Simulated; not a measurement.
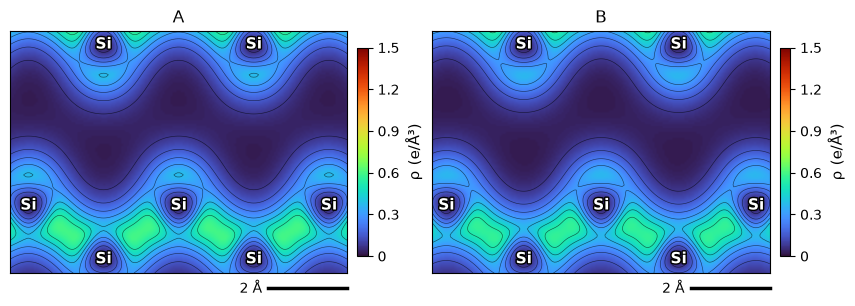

Si. The valence electron density of two cells that differ in size and shape, on the (011̄) plane of each (indices in the axes of the calculation cell), at one length scale and on one colour scale; one has 19.8 and the other 21.0 Å³ an atom.

These are results of DFT, HSE06, plane waves, PAW, not measurements.

The larger cell:

```
CELL_PARAMETERS angstrom
0.00000 2.72212 2.83100
2.72212 0.00000 2.83100
2.72212 2.72212 0.00000
ATOMIC_POSITIONS crystal
Si 0.00000 0.00000 0.00000
Si 0.25000 0.25000 0.25000
```

The smaller cell: a = 3.811 Å, b = 3.811 Å, c = 3.850 Å, α = 59.67°, β = 59.67°, γ = 60.67°.

Which is the denser cell? Describe the effect of the change.

Panel A is the smaller cell, by 6 % in volume. From the larger cell to the smaller, Si–Si goes from 2.39 to 2.34 Å, and the density at its midpoint from 0.56 to 0.59 e/Å³; the pressure goes from −3.8 to 1.9 GPa; the Kohn–Sham gap goes from 0.99 eV to 0.88 eV.

Timing: of two timed runs behind this (HSE06 single point; inputs of 2 atoms), the shorter needed 18 s of wall time and the longer 22 s, on one NVIDIA H100 GPU, with 2 threads of AMD EPYC 7R13 (Zen 3). The hosts were shared with other jobs. The program was a development build.
